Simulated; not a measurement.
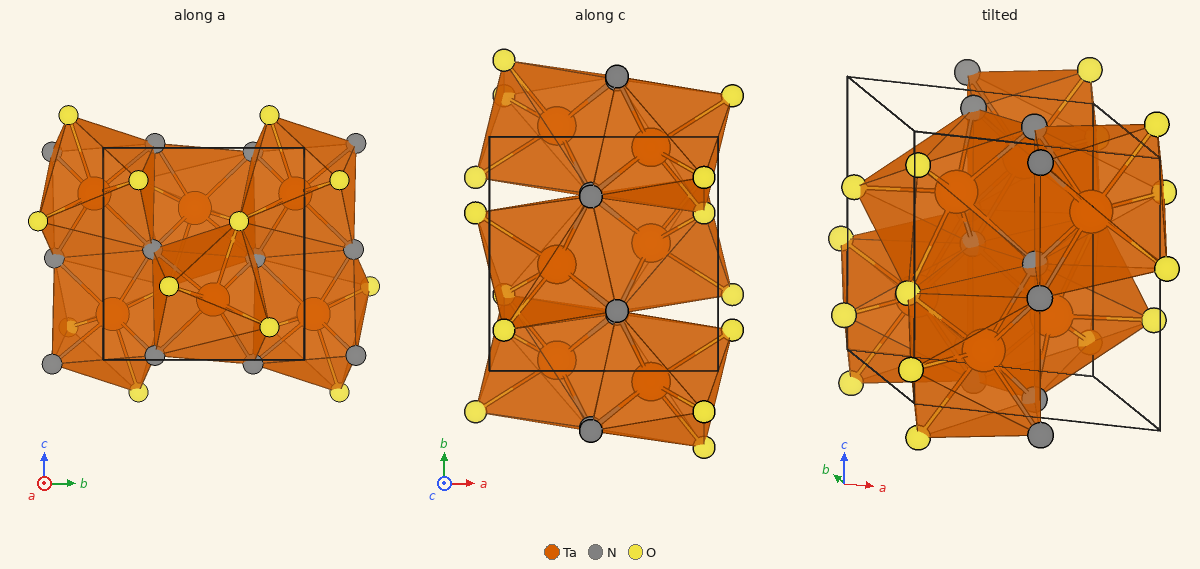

Polyhedral representation of a periodic structure, projected along the a axis, along the c axis and slightly off an axis. The box is the conventional unit cell; atoms on or close to its faces, edges and corners are drawn wherever they repeat. Some atoms of the next cells are drawn as well.

Characterise what is shown.

- The stoichiometry is TaNO.
- It belongs to space group P2_1/c (No. 14) and has a primitive monoclinic lattice.
- The cell comprises 4 formula units: 4 Ta, 4 N, 4 O.
- Ta is linked to four N and three O. About every N there are four Ta. The neighbours of O are three Ta. Not all metal-metal contacts are counted.
- The bonds build a three-dimensional framework.

The structure comes from a structure as deposited in the Crystallography Open Database. The cell was then strained or its atoms displaced on purpose. A calculation with the program used it as input.

At this level of theory the cell isn't at rest (stretched, at -8 GPa), so its distances can differ from those at equilibrium, the more so the softer the solid.

Time and hardware: the run behind this (12 atoms in its input) took 14 s of wall time on one thread of Intel Xeon Platinum 8375C (Ice Lake), with a peak memory of 0.55 GiB. The host was shared, and the program was a development build.
